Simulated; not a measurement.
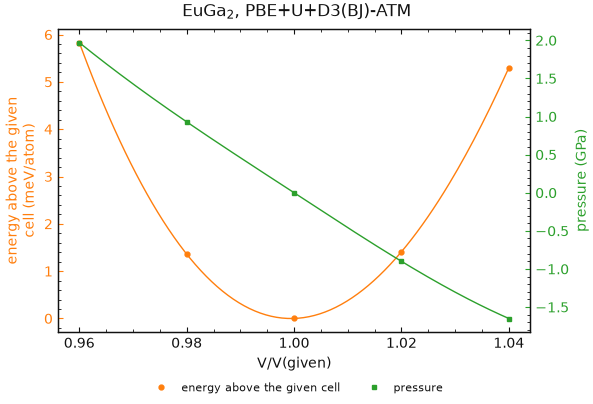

How it was computed, with an electronic-structure code: plane-wave density functional theory, PAW datasets, Gaussian smearing 0.05 eV: equation of state, the given zero-pressure cell scaled in volume with shape and atoms relaxed. Level: PBE with D3(BJ)-ATM, collinear spin. Hubbard U_eff: Eu 6 eV. The state reached is ferromagnetic.

exact exchange fraction 0; fraction rule fixed; exchange screening 0 1/Å; wave cutoff 420 eV; k mesh 8×8×6.

Cell as given: a = 4.291 Å, b = 4.291 Å, c = 4.596 Å, α = 90.00°, β = 90.00°, γ = 120.00°; 3 atoms.

Energy above the given cell and pressure against V/V(given) for EuGa₂, space group P6/mmm (No. 191) (cell built by us, not taken from a database).

V(given) is 24.43 Å³/atom.

The energy above the given cell is 5.83 meV/atom at V/V(given) 0.96 and 5.30 meV/atom at 1.04; the lowest computed point is at V/V(given) 1.00 (0.00 meV/atom), and no other minimum shows. The pressure falls from 1.97 GPa at V/V(given) 0.96 to −1.65 GPa at 1.04, and changes sign near 1.00. The bulk modulus is 45.6 GPa. The bulk modulus pressure slope is 4.51. The gap on the k mesh is 0 eV.

Keep in mind: filled bands differ between k-points; no spin-orbit coupling, which matters for these elements; state of the open shells carried from another run.

Run times: 5 of the runs behind this (inputs of 3 atoms) took 11 to 19 s of wall time each (median 18 s), on 4 threads of Arm Neoverse V1. Launch command: `dft run input.yaml --threads 4 --pin off --max-ram 6144MiB --backend cpu --events-out ev --progress --plain --runs-dir out`. The hosts were shared with other jobs. The program was a development build.
